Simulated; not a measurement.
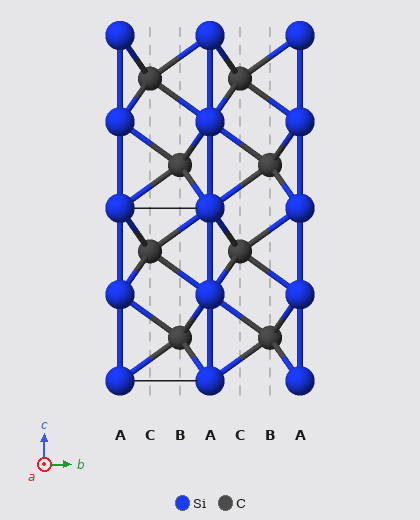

The picture looks along a close-packed row of the hexagonal mesh; c points upwards. The dashed lines mark the three columns A (0, 0), B (1/3, 2/3) and C (2/3, 1/3). The sequence starts with the first layer at or above the cell's origin.

System SiC; source of the atomic positions: coordinates from a relaxation with the program, DFT, PBEsol, plane waves, PAW; the starting structure was generated, so it need not be a known form of this composition.

**Give the sequence of layers in one repeat, with element and column.**

Si(A) – C(B) – Si(A) – C(C) (four layers in 4.74 Å).

Cost: the PBEsol relaxation behind this (4 atoms in its input) took 3.7 s of wall time on 2 threads of AMD EPYC 7R13 (Zen 3), with a peak memory of 0.51 GiB. The host was shared with other jobs. The program was a development build.
